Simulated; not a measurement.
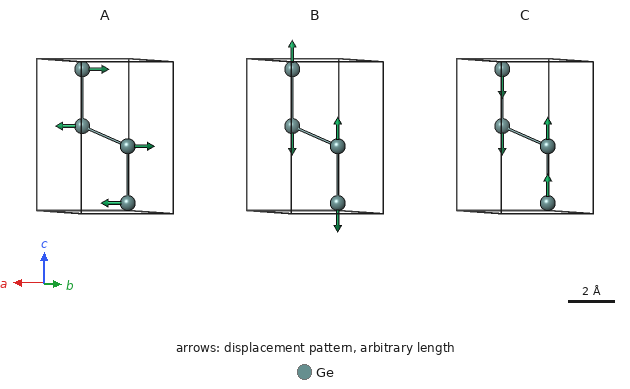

Modes of solid Ge (a generated structure), space group P6₃/mmc (No. 194), at the zone centre (one member of each degenerate set). Displacements are drawn as green arrows; their common scale and sign are arbitrary. Style: ball-and-stick. Shown: the cell of the calculation, from a free direction.

Computed with DFT PBE, scalar-relativistic, plane waves, PAW.

The frequencies depend somewhat on the k-mesh and the smearing.

Question: Which are infrared-active and which Raman-active?

Answer: A is E₁g, Raman-active by symmetry (274 cm⁻¹). B is A₁g, Raman-active by symmetry (272 cm⁻¹). C is B₁g, silent by symmetry (neither infrared- nor Raman-active) (204 cm⁻¹). The crystal has a centre of inversion, so no mode is both. In a metal the free carriers screen the infrared response.

Timing: the PBE phonon run behind this needed 22 min on one thread of Arm Neoverse V1, with a peak memory of 1.9 GiB. The host was shared, so the time is rough. The program was a development build.
